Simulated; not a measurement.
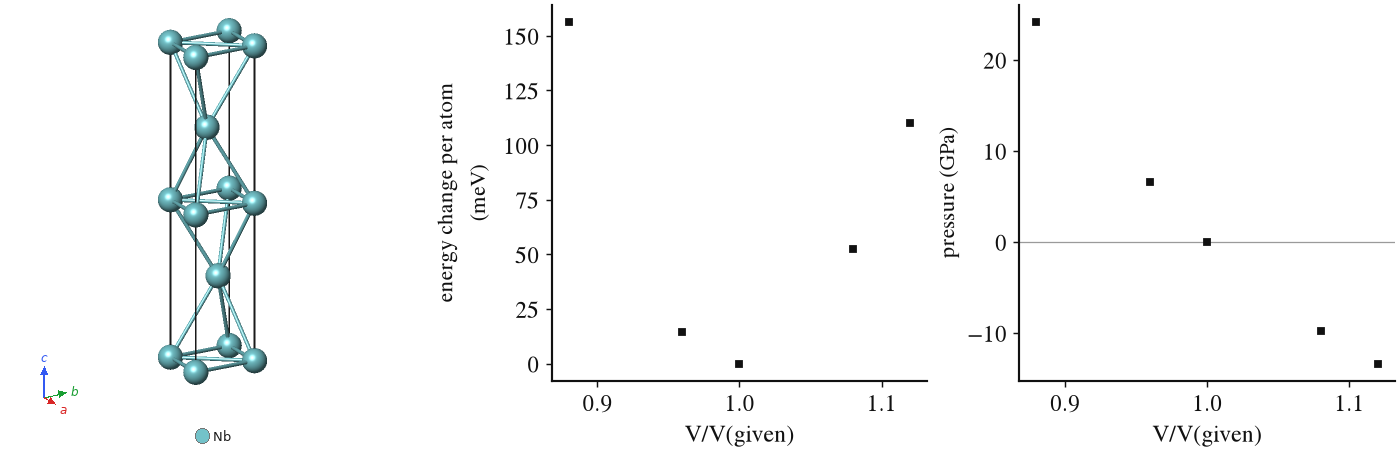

The figure shows the energy change per atom and pressure against V/V(given) for Nb, space group P6_3/mmc (No. 194). The conventional cell is drawn beside the plot.

Cell as given: a = 2.891 Å, b = 2.891 Å, c = 10.738 Å, α = 90.00°, β = 90.00°, γ = 120.00°; 4 atoms.

Computed with an electronic-structure code: plane-wave DFT, scalar-relativistic PAW made under PBE with cores redone for the functional, no dispersion; the given relaxed cell is scaled uniformly, energy at zero smearing counts from the unscaled cell, pressure at the given Fermi-Dirac smearing is positive in compression. Level: BLYP, no spin polarisation.

```tsv
setting	value
wave cutoff	420 eV
smearing width	0.1 eV
k mesh	14×14×4
```

V(given) is 19.43 Å³/atom.

The points at V/V(given) 0.92 and 1.04 are left out of the plot. What values does the calculation give there?

```csv
V/V(given),energy change per atom (meV),pressure (GPa)
0.92,64,14.51
1.04,14,-5.35
```

Time and hardware: 7 timed runs behind this (BLYP equation of state; inputs of 4 atoms) took 5.9 to 9.4 s of wall time each (median 6.6 s), on 2 threads of Arm Neoverse V1. The hosts were shared, and the program was a development build.
